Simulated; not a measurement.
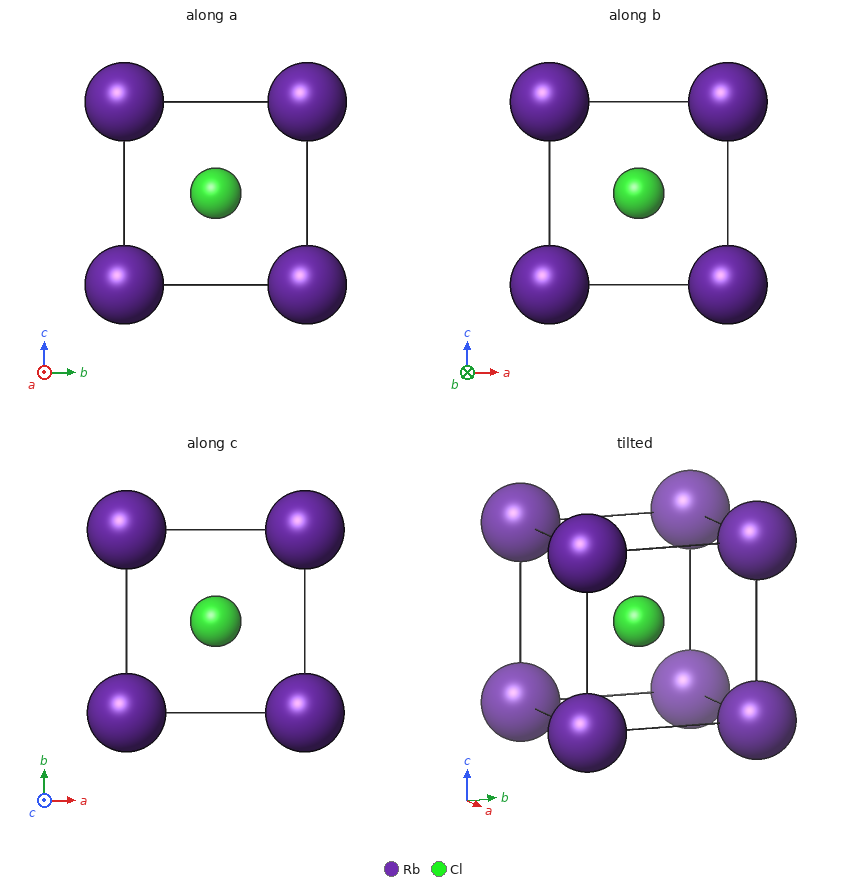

Shown here is a spheres-only view of the crystal, taken along the a axis, along the b axis, along the c axis and slightly off an axis. Thin lines show the unit cell, with boundary atoms drawn in all their periodic places.

Lattice parameters: a = 3.835 Å, b = 3.932 Å, c = 3.932 Å, α = 90.00°, β = 90.00°, γ = 90.00°. Put a along x and b in the xy plane.

### From the views, write a POSCAR file.

```
Rb Cl
1.0
     3.835    0.000    0.000
     0.000    3.932    0.000
     0.000    0.000    3.932
Rb Cl
1 1
Direct
  0.0000 0.0000 0.0000
  0.5000 0.5000 0.5000
```

It goes back to a structure type filled with these elements by a generator (whether the compound takes this form wasn't checked). The cell was then strained or its atoms displaced on purpose. It was run through an electronic-structure code as a DFT input.

Time and hardware: the r2SCAN single point behind this (2 atoms in its input) needed 8.8 s (wall time) on 4 threads (processor not recorded). The program was a development build.
